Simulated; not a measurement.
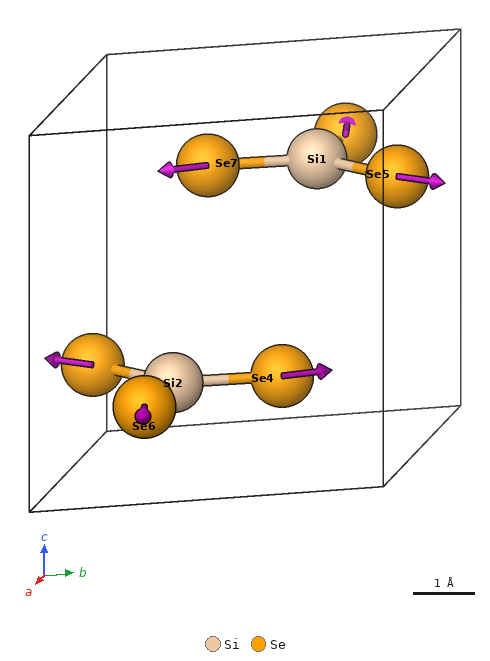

This is a relaxation of crystalline SiSe3 (a generated structure, set up in P6_3/m). The starting structure is drawn; purple arrows show the displacements (the part carried along by the change of the cell is left out), magnified 2 times.

The picture is a ball-and-stick view of the cell of the calculation, reduced to other axes, seen slightly off an axis. Lengths and directions refer to the drawn axes.

Theory: DFT, PAW plane waves, PBE.

Input file:
```yaml
crystal:
  lattice:
    - [3.087372, 5.347483, 0.0]
    - [-3.087372, 5.347483, 0.0]
    - [0.0, 0.0, 6.408528]
  atoms:
    - { symbol: Si, position: [0.6667, 0.6666, 0.25] }
    - { symbol: Si, position: [0.3334, 0.3333, 0.75] }
    - { symbol: Se, position: [0.35498, 0.96175, 0.25] }
    - { symbol: Se, position: [0.03825, 0.31673, 0.75] }
    - { symbol: Se, position: [0.68327, 0.35498, 0.25] }
    - { symbol: Se, position: [0.64502, 0.03825, 0.75] }
    - { symbol: Se, position: [0.96175, 0.68327, 0.25] }
    - { symbol: Se, position: [0.31673, 0.64502, 0.75] }
  symmetry: { tolerance: 0.0003 }
kpoints:
  mp_grid: { grid: [6, 6, 4], shift: [0, 0, 0] }
magnetization:
  spin_polarized: false
scf:
  occupations: { method: cold, width: 0.2773 }
hamiltonian:
  pseudopotentials: { kind: paw }
  xc: pbe
basis:
  ecutwfc: 420
output:
  forces: true
  stress: true
  eigenvalues: true
relax:
  max_steps: 40
  cell: {}
  f_tol: 0.02
  max_displacement: 0.3
```

Command:
```bash
dft run input.yaml --threads 1 --pin off --max-ram 2560MiB --backend cpu --events-out ev --progress --plain --runs-dir out
```

Q: Atoms of which element are displaced furthest, and by how much?

A: Selenium: up to 0.48 Å, against 0.00 Å for silicon.

Q: What happened in the run?

A: The largest moves relative to the cell, 0.48 Å, are those of Se3, Se4, Se5, Se6, Se7 and Se8. Se7 goes along [1 −3 0]. Si stays in place. Cell: a = b 6.175 → 5.796 Å (−6.1 %), c 6.409 → 8.690 Å (+35.6 %). Volume +19.5 %. Some distances before and after: Se3–Se5 3.864 → 3.121 Å, Se3–Se5 (another image) 3.248 → 3.862 Å, Se3–Se5 (another image) 3.609 → 3.120 Å, Si1–Se3 1.875 → 2.230 Å. The space group stays P6_3/m (No. 176). After 12 accepted moves (15 points after the start) the energy has fallen by 1090 meV per atom. Largest force component: 10 eV/Å at the start, 0.00043 eV/Å at the end. Pressure: 29.66 GPa at the start and 0.01 GPa at the end. The line search rejected the trial step at point 6 of the run, counted from 0. The SCF was repeated twice at an unchanged geometry on a basis and grid sized afresh for the cell, which shifted the energy by 3.9 meV per atom at most.

Cost: the run behind this (8 atoms in its input) needed 3.4 min (wall time) on one thread (processor not recorded). The program was a development build.
